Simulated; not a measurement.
ZnBr2

```
Zn Br
1.0
     3.62810    0.00000    0.00000
    -1.81405    3.14202    0.00000
     0.00000    0.00000   19.64234
Zn Br
3 6
Direct
  0.00000 0.00000 0.00000
  0.66667 0.33333 0.33334
  0.33333 0.66667 0.66667
  0.33333 0.66667 0.08310
  0.00000 0.00000 0.41644
  0.66667 0.33333 0.74977
  0.00000 0.00000 0.25023
  0.66667 0.33333 0.58356
  0.33333 0.66667 0.91689
```

Space group R3m; started from the 3R (MoS2) bulk prototype, which need not be the ambient phase.

Method: DFT, HSE06, plane waves, PAW.

What will maps of the valence pseudo-density and electron localisation function show?

Answer. Zn–Br (2.66 Å): ρ at the midpoint is about 0.32 e/Å³, with its minimum of 0.27 e/Å³ about 1.2 Å from Zn; the ELF is about 0.50 at the midpoint and 0.15 at its lowest between the atoms: no localised pair shows between them.

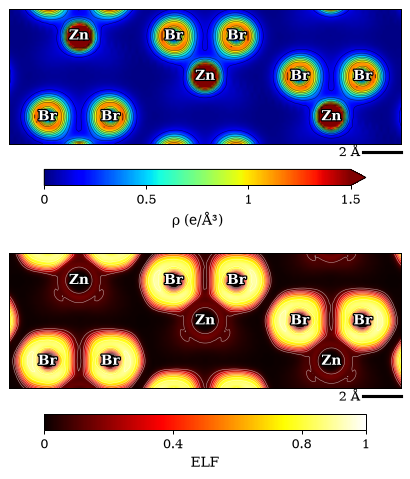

Computed valence pseudo-density and electron localisation function on the (110) plane of the conventional cell, in this order. 

The HSE06 single point behind this (3 atoms in its input) took 1.9 min of wall time on 4 threads (processor not recorded). Launch command: `dft run input.yaml --threads 4 --pin off --max-ram 3686MiB --backend cpu --events-out ev --progress --plain --runs-dir out`. The program was a development build.
